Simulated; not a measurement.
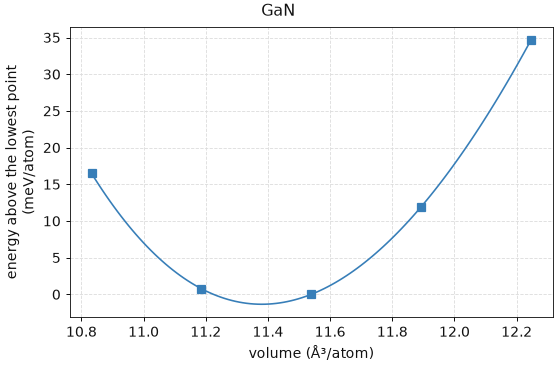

The picture above shows the energy above the lowest point against volume for GaN, space group F-43m (No. 216) (one of a set of cubic test structures, which need not be the stable phase).

Computed with a development build: equation of state of a cubic crystal from periodic Kohn-Sham density functional theory without spin, third-order Birch-Murnaghan fit to the free energies; pressure corrected for the finite basis. Level: HSE06.

- structure type: zinc blende
- atoms in cell: 2
- space group number: 216
- lattice centring: face-centred primitive
- k mesh: 4×4×4
- occupation method: Fermi–Dirac
- occupation width: 0.05 eV
- wave cutoff: 700 eV
- datasets: hard PAW
- density tolerance: 1e-10 eV
- bands: 17
- density cutoff ratio: 4
- search for lower states: default
- exchange singularity: regularized

From this curve and the settings, what does the calculation give for the pressure at the same points?

The pressure falls from 10.9 GPa at volume 10.83 Å³/atom to −12.5 GPa at 12.25 Å³/atom, and changes sign near 11.39 Å³/atom.

```tsv
volume (Å³/atom)	pressure (GPa)
10.83	10.9
11.19	3.5
11.54	-2.7
11.89	-8.0
12.25	-12.5
```

Note: cubic model structure, not the ambient form; modest k-mesh, values are not fully converged in k; pseudopotentials made with PBE, not this functional.
